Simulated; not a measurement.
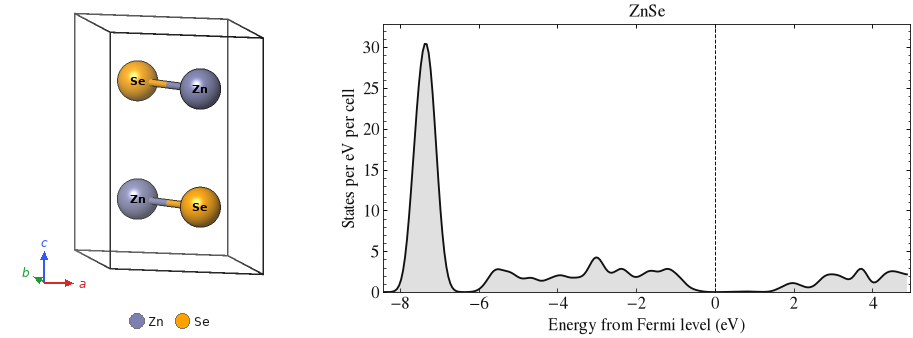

Density of states of ZnSe, space group P6_3/mmc, 4 atoms in the cell, h-MgO (five-fold) type, beside the structure. Computed with an electronic-structure code: DFT, r2SCAN, plane waves, PAW, no spin polarisation, 6×6×4 k mesh, 500 eV cutoff. Energies are counted from the Fermi level, put mid-gap where there is a gap. The curve is built from the levels of the k mesh with Gaussians 0.4 eV wide, which also blur the band edges.

There is a gap; over the k points computed it is 0.84 eV (direct among those points). The upper group of valence states starts about 5.4 eV under the valence-band top (which lies at −0.4 eV on this axis), with a gap beneath it; it holds about 12 electrons a cell. Within the window shown, the tallest peak of the filled states lies 6.9 eV under the valence-band top, at about 30 states per eV and cell.

Timing: the r2SCAN single point behind this (4 atoms in its input) needed 3.3 s on 4 threads of Arm Neoverse V1. The host was shared, and the program was a development build.
